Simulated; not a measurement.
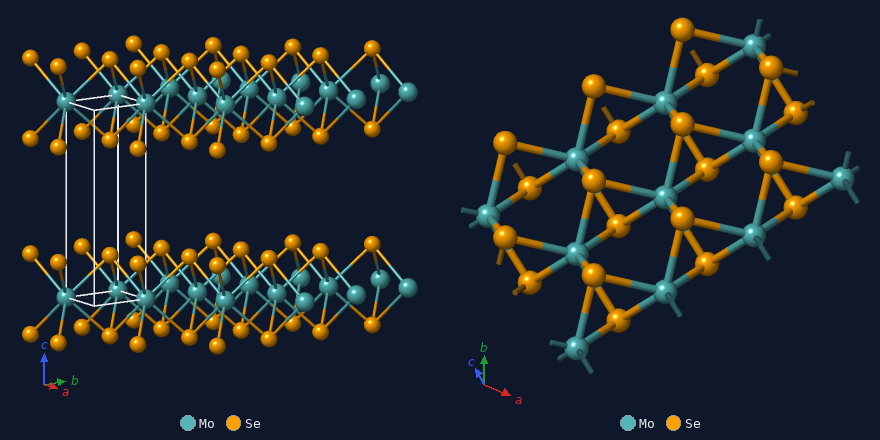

Left: the structure. Right: its underlying net. Nodes are coloured by element. One layer is drawn. Short stubs are edges that leave the cut-out.

MoSe2 (space group P-6m2, No. 187). Coordinates: coordinates from a relaxation with DFT, PBE, PAW with the program's default frozen-core files, scalar-relativistic; the starting structure was generated, so it need not be a known form of this composition.

Bonds are taken as Mo–Se below 2.9 Å. The graph is simplified in the usual way: terminal and isolated atoms are pruned, two-connected atoms become edges.

The result is a binodal (3,6)-connected, two-periodic (layers) net: Se is a 3-connected node; Mo is a 6-connected node, in the ratio 2:1. It is the net of the trigonal-prismatic layers of 2H-MoS2. The layers lie parallel to (001).

```csv
node,links,point symbol,coordination sequence
Se,3,4³,3 13 9 24
Mo,6,4³·6¹²,6 6 18 12
```

Cost: the run behind this (3 atoms in its input) took 3.8 min on one thread of Arm Neoverse N1, with a peak memory of 0.45 GiB. The host was shared with other jobs. The program was a development build.
